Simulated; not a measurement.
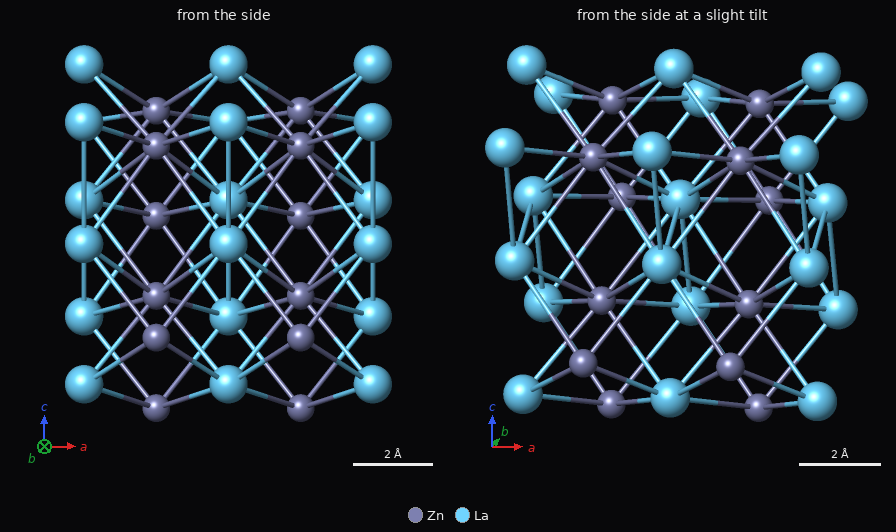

A ball-and-stick picture of a periodic slab, seen from the side and from the side at a slight tilt. The surface normal points up in side views; the vacuum is left out. 2×1 cells are drawn in the plane, with atoms at the edges repeated.

The cell holds 6 La, 6 Zn. The slab was cut from bulk LaZn (Pm-3m).

Question: Name the terminations.

Answer: The top face ends in La, the bottom face in Zn. The faces differ, so the slab can carry a dipole.

Question: What is the slab's thickness, atom centre to atom centre?

Answer: About 9 Å from the lowest to the highest atom.

Question: On which plane does the slab lie?

Answer: (2 1 0).

The numbers come from DFT PBEsol, scalar-relativistic, plane waves, PAW, using plane-wave cutoff 420 eV, a 9×5×1 grid in reciprocal space, Gaussian smearing of 0.1 eV, no spin polarisation.

Question: What work functions does the calculation give?

Answer: 2.63 eV at the top and 3.41 eV at the bottom.

Starting structure: a structure type filled with these elements by a generator (whether the compound takes this form wasn't checked); a slab was cut from it. The atoms were relaxed in a fixed cell with DFT PBEsol, scalar-relativistic, plane waves, PAW.

Timing: the PBEsol relaxation behind this (12 atoms in its input) needed 10 min of wall time on 4 threads of Arm Neoverse V1, with a peak memory of 2 GiB. Launch command: `dft run input.yaml --threads 4 --pin off --max-ram 10240MiB --backend cpu --events-out ev --progress --plain --runs-dir out`. The host was shared, so the time is rough. The program was a development build.
